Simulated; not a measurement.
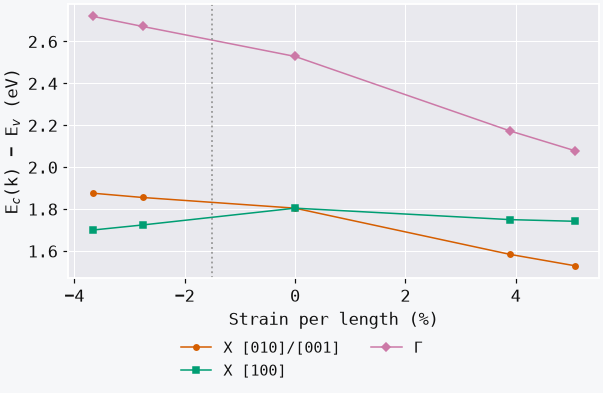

Lowest conduction level at each named k point, counted from the valence-band top at Γ. One run is left out (dotted line).

System: rocksalt MgSe, space group Fm-3m (No. 225), 2 atoms in the primitive cell, relaxed with r2SCAN; unstrained, cubic a = 5.473 Å. The cell is strained along x with the other two lengths held; symmetry fixes the atoms. Points keep the names of the unstrained cell; those that the strain makes unlike carry their directions on the cubic axes x, y, z. Computed with an electronic-structure code: PBE, built-in PAW set, no spin polarisation, no spin-orbit coupling, 8×8×8 k mesh, 420 eV cutoff, Fermi-Dirac smearing of 0.02 eV.

```
 strain  X [010]/[001] (eV)  X [100] (eV)  Γ (eV)
−3.67 %                1.88          1.70    2.72
−2.76 %                1.86          1.72    2.67
    0 %                1.80          1.80    2.53
 +3.9 %                1.58          1.75    2.17
+5.07 %                1.53          1.74    2.08
```

Fill in the row for −1.5 %.

Fits through the other points give 1.84 eV at X [010]/[001], 1.77 eV at X [100] and 2.61 eV at Γ (parabolas). The run itself gives 1.83, 1.76 and 2.60 eV, within 0.01 eV of the estimates.

How does the strain split the X points of the conduction band?

Unstrained, the X points are equivalent. At +5.07 % the lowest conduction level is 1.53 eV at X [010]/[001] and 1.74 eV at X [100] above the valence top, a splitting of 0.21 eV, or 42 meV for each 1 % of strain on average.

The strain splits the threefold valence top at Γ, and levels count from its highest part. Spin-orbit coupling is left out, which matters for Se. LDA, GGA and most meta-GGA functionals understate gaps.

Cost: 6 timed runs behind this (PBE single point; inputs of 2 atoms) needed 0.98 to 1.9 s of wall time each (median 1.6 s), on 2 to 4 threads of Arm Neoverse N1 or Arm Neoverse V1 (where recorded). Launch command of the longest: `dft run input.yaml --threads 4 --pin off --max-ram 3686MiB --backend cpu --events-out ev --progress --plain --runs-dir out`. Some hosts were shared with other jobs. The program was a development build.
